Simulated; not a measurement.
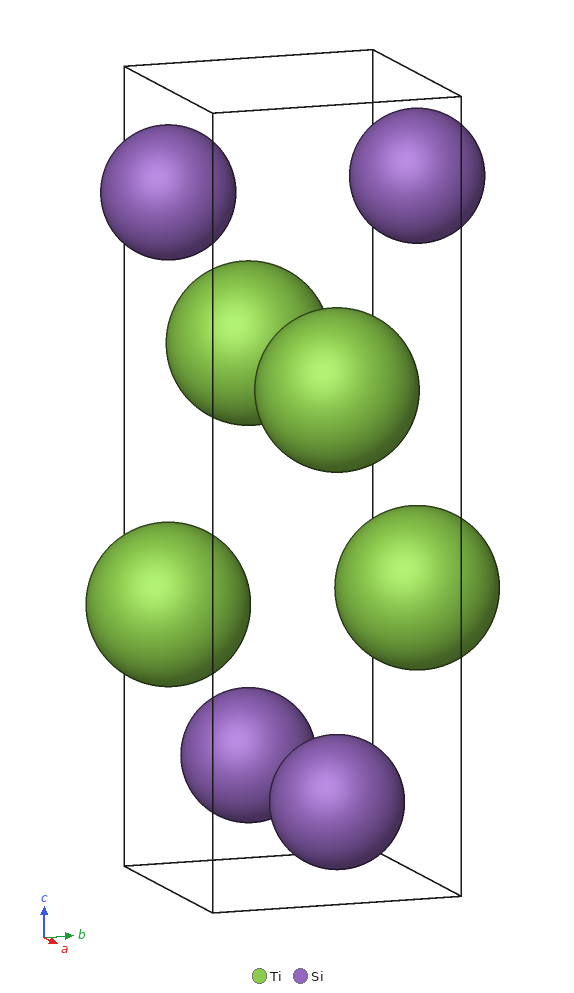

View slightly off an axis, drawn as a spheres-only model. The simulation cell is outlined; an atom on or near a face, edge or corner is repeated at each equivalent position.

The numbers come from DFT, PAW plane waves, PBE, using plane waves to 420 eV, k-mesh 7×7×3, Fermi-Dirac smearing of 0.044 eV, spinor wavefunctions.

Question: What net charge does each kind of atom have (Bader)?

Answer: Ti +0.52 e; Si -0.52 e.

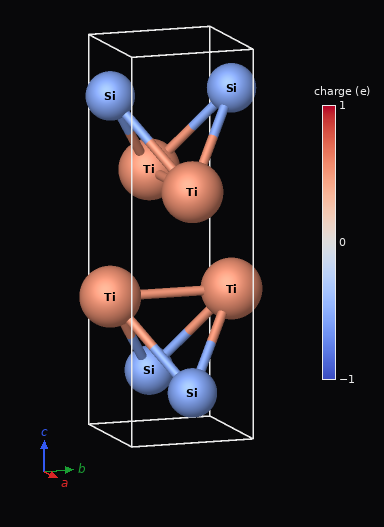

The atoms coloured by those charges.

The model was built from a generated cell, made by putting these elements into a known structure type (the compound may or may not exist in this form). The atoms were relaxed in a fixed cell with DFT, PAW plane waves, PBE.

At this level of theory the cell isn't at rest (compressed, at 9 GPa), so its distances can differ from those at equilibrium, the more so the softer the solid.

The run behind this (4 atoms in its input) took 4.3 min on 2 threads (processor not recorded). Command: `dft run input.yaml --threads 2 --pin off --max-ram 2560MiB --backend cpu --events-out ev --progress --plain --runs-dir out`. The program was a development build.
